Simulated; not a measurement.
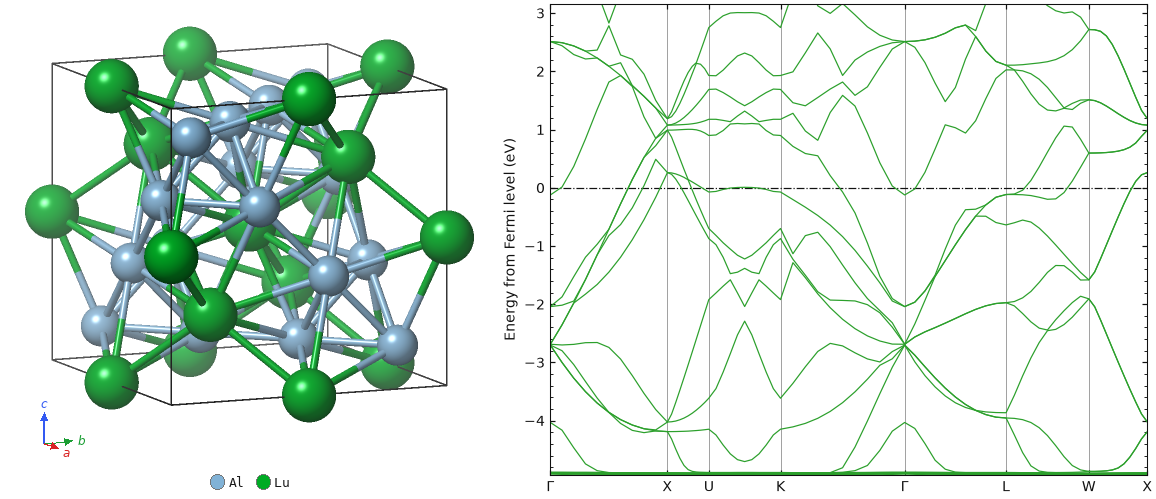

Band structure, beside the structure. Energies are counted from the Fermi level. The path runs straight from each named point to the next.

This input was run:

```
crystal:
  lattice:
    - [0.0, 3.911434, 3.911434]
    - [3.911434, 0.0, 3.911434]
    - [3.911434, 3.911434, 0.0]
  atoms:
    - { symbol: Al, position: [0.625, 0.625, 0.625] }
    - { symbol: Al, position: [0.125, 0.625, 0.625] }
    - { symbol: Al, position: [0.625, 0.625, 0.125] }
    - { symbol: Al, position: [0.625, 0.125, 0.625] }
    - { symbol: Lu, position: [0.0, 0.0, 0.0] }
    - { symbol: Lu, position: [0.25, 0.25, 0.25] }
  symmetry: { tolerance: 0.0003 }
kpoints:
  mp_grid: { grid: [8, 8, 8], shift: [0, 0, 0] }
  band_path:
    path:
      - [0.0, 0.0, 0.0]
      - [0.5, 0.0, 0.5]
      - [0.625, 0.25, 0.625]
      - [0.375, 0.375, 0.75]
      - [0.0, 0.0, 0.0]
      - [0.5, 0.5, 0.5]
      - [0.5, 0.25, 0.75]
      - [0.5, 0.0, 0.5]
    npoints: 10
magnetization:
  spin_polarized: false
scf:
  occupations: { method: fermi_dirac }
  lower_state_search: "off"
  max_iter: 200
hamiltonian:
  pseudopotentials: { kind: paw }
  xc: r2scan
basis:
  ecutwfc: 500
  fft_grid_basis: typed
output:
  forces: true
  stress: true
  eigenvalues: true
  bader: true
  populations: true
  elf: true
  write_potential: true
  volumetric_format: npy
  dos:
    e_range: [-12, 8]
    de: 0.05
    projected: { site_lists: { Al: [Al], Lu: [Lu] } }
checkpoint:
  read: saved_state
```

Run as:
```bash
dft run input.yaml --threads 1 --pin off --max-ram 2560MiB --backend cpu --events-out ev --progress --plain --runs-dir out
```

> Does this material conduct, going by its bands?

A metal: 5 bands cross the Fermi level along this path.

> Which levels at X lie nearest to the Fermi level?

At X the nearest levels lie 4.02 eV below and 0.26 eV above the Fermi level.

The structure was built from a prototype or by substitution, so it need not be a known phase. Spin-orbit coupling is left out, which matters for Lu.

The run behind this (6 atoms in its input) took 51 s on one thread of Intel Xeon Platinum 8488C (Sapphire Rapids). The host was shared, so the time is rough. The program was a development build.
